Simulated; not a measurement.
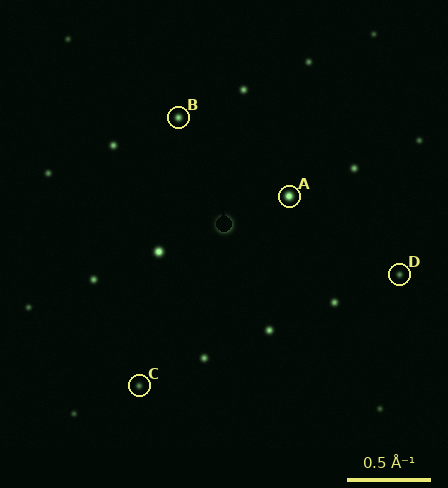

Simulated selected-area electron diffraction pattern (300 kV, kinematic approximation, thin crystal, B = 0.8 Å² for all atoms). The zone axis points towards the electron source and the pattern is seen from the source side.

The sample is Ti, space group Fm-3m (No. 225), a = 4.059 Å. Structure: the end point of a relaxation with the program, DFT, PBEsol, plane waves (420 eV) with PAW, scalar-relativistic; the starting structure was generated, so it need not be a known form of this composition.

Spot A is indexed -1 1 1 and spot B 0 -2 2.

Question: Give hkl for C, D.

Answer: C = −2A − B = 2 0 -4 (d = 0.908 Å). D = 2A − B = -2 4 0 (d = 0.908 Å).

Question: Find the zone axis.

Answer: The cross product of A and B is parallel to [211]; every spot obeys hu + kv + lw = 0.

Timing: the PBEsol relaxation behind this needed 2.5 s of wall time on 2 threads (processor not recorded). The program was a development build.
